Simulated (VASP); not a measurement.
LiF (2 atoms in the cell), run with VASP.

INCAR
```
ENCUT = 520.000000
SIGMA = 0.010000
EDIFF = 1.00e-07
ALGO = Normal
METAGGA = R2SCAN
PREC = Accurate
IBRION = -1
ISIF = 2
ISMEAR = 0
NSW = 0
LASPH = .TRUE.
LCHARG = .FALSE.
LWAVE = .FALSE.
LREAL = .FALSE.
NELM = 95
NBANDS = 5
```

KPOINTS
```
KPOINTS created by Atomic Simulation Environment
0
Gamma
10 10 10
0 0 0
```

POSCAR
```
Li F
 1.0000000000000000
    -0.0554579359000000    1.9992599537000000    1.9992599537000000
     1.9992599537000000   -0.0554579359000000    1.9992599537000000
     1.9992599537000000    1.9992599537000000   -0.0554579359000000
 Li  F
   1   1
Cartesian
  0.0000000000000000  0.0000000000000000  0.0000000000000000
  1.9715309857499994  1.9715309857499994  1.9715309857499996
```

**How does the iteration go?**

It converged, after 18 steps. The energy change falls unevenly and jumps up by a factor of two or more 3 times on the way down, most sharply at step 6 (by about 3 orders of magnitude). The jump at step 6 comes where the charge density, held fixed for the first 5 steps, starts to be updated. The input holds an odd setting (too few bands). The SCF closed; whether the result suffers isn't judged here.

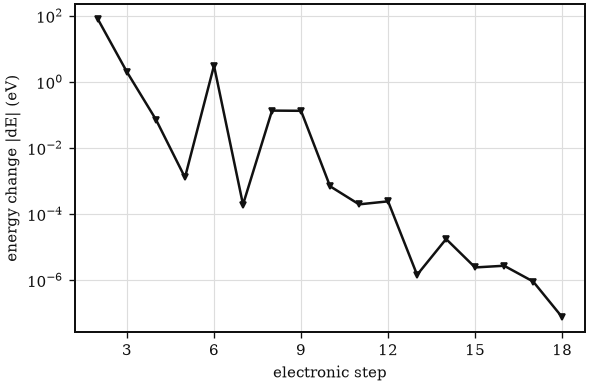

Electronic steps of a calculation: energy change |dE|.

The VASP run behind this (2 atoms in its input) needed 35 s of wall time on one MPI rank of Intel Xeon Platinum 8488C. Command: `mpirun -np 1 vasp_std`. The host was shared with other jobs.
